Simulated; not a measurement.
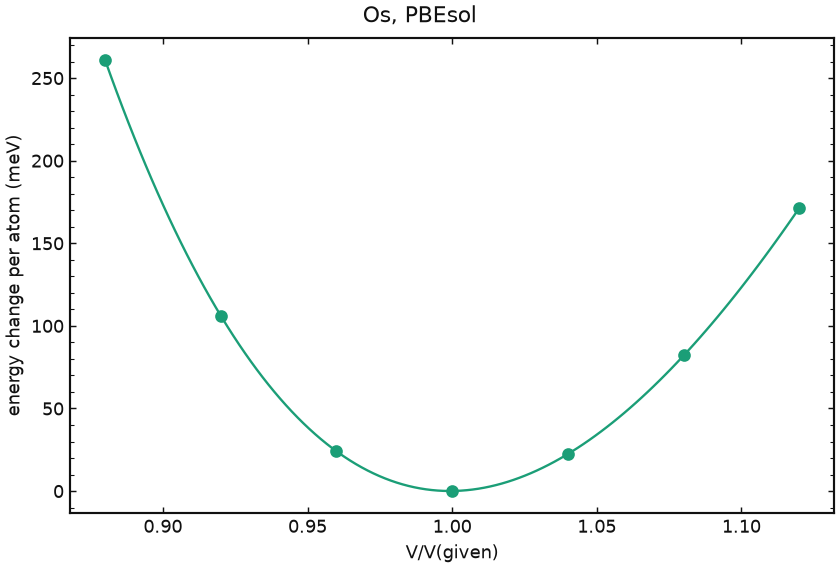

Plotted: energy change per atom against V/V(given) for Os, space group Fd-3m (No. 227).

Starting cell:
```xyz
2
Lattice="0.0000 2.7512 2.7512 2.7512 0.0000 2.7512 2.7512 2.7512 0.0000" Properties=species:S:1:pos:R:3 pbc="T T T"
Os    0.6878    0.6878    0.6878
Os    4.8146    4.8146    4.8146
```

Calculation: plane-wave DFT, scalar-relativistic PAW made under PBE with cores redone for the functional, no dispersion; the given relaxed cell is scaled uniformly, energy at zero smearing counts from the unscaled cell, pressure at the given Fermi-Dirac smearing is positive in compression. Level: PBEsol, no spin polarisation.

```tsv
setting	value
wave cutoff	420 eV
smearing width	0.1 eV
k mesh	11×11×11
```

V(given) is 20.82 Å³/atom.

From this curve and the settings, what does the calculation give for the pressure at the same points?

The pressure falls from 37.95 GPa at V/V(given) 0.88 to −19.46 GPa at 1.12, and changes sign near 1.00.

```tsv
V/V(given)	pressure (GPa)
0.88	37.95
0.92	22.39
0.96	9.93
1.00	-0.05
1.04	-8.03
1.08	-14.40
1.12	-19.46
```

Timing: 7 timed runs behind this (PBEsol equation of state; inputs of 2 atoms) took 0.8 to 1.2 s of wall time each (median 0.87 s), on 2 threads of Intel Xeon Platinum 8488C (Sapphire Rapids). The hosts were shared, and the program was a development build.
